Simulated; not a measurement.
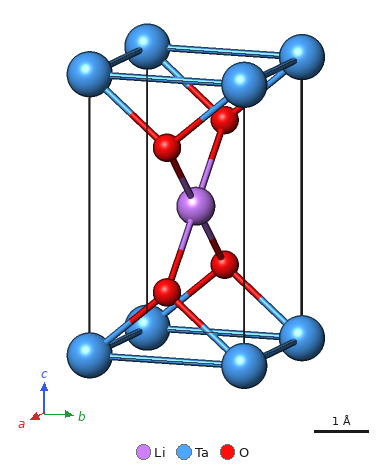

Crystal structure, ball-and-stick style, seen slightly off an axis. One conventional unit cell is outlined, and atoms on its boundary appear in each equivalent place. Cell: a = 3.06 Å, b = 3.09 Å, c = 5.34 Å, α = 90.00°, β = 90.00°, γ = 90.00°.

Provenance: a structure type filled with these elements by a generator (whether the compound takes this form wasn't checked). Earlier steps of the study, as a rule a relaxation of our own, may have changed the cell and positions, so they can lie some per cent off the listed ones. A calculation with the program used it as input.

### What is this?

The solid is LiTaO2. Its lattice is primitive orthorhombic, its space group Pmmm (No. 47). The cell comprises 1 formula unit: 1 Li, 1 Ta, 2 O. The coordination, counted out to bonding distance, is Li 4, Ta 8 and O 4.

Calculation details: DFT PBE, scalar-relativistic, plane waves, PAW; E_cut = 420 eV, Brillouin-zone sampling on a 16×16×10 mesh, Gaussian smearing of 0.1 eV, no spin polarisation.

### What is the electronic character?

No gap: in this calculation bands cross the Fermi level.

### What charge does Bader's analysis assign to each element?

Li +0.90 e; Ta +1.78 e; O -1.34 e.

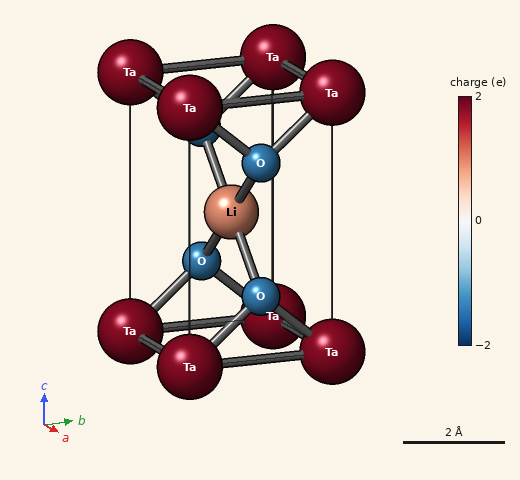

The atoms coloured by those charges. The run's cell of 4 atoms is drawn.

### Has the structure come to rest?

Yes. All forces vanish to within 0.01 eV/Å. The pressure is 0.0 GPa, close to zero.

The PBE single point behind this (4 atoms in its input) took 2.8 min (wall time) on one thread of Intel Xeon Platinum 8259CL (Skylake/Cascade Lake), with a peak memory of 0.93 GiB. Command: `dft run input.yaml --threads 1 --pin off --max-ram 2560MiB --backend cpu --events-out ev --progress --plain --runs-dir out`. The host was shared with other jobs. The program was a development build.
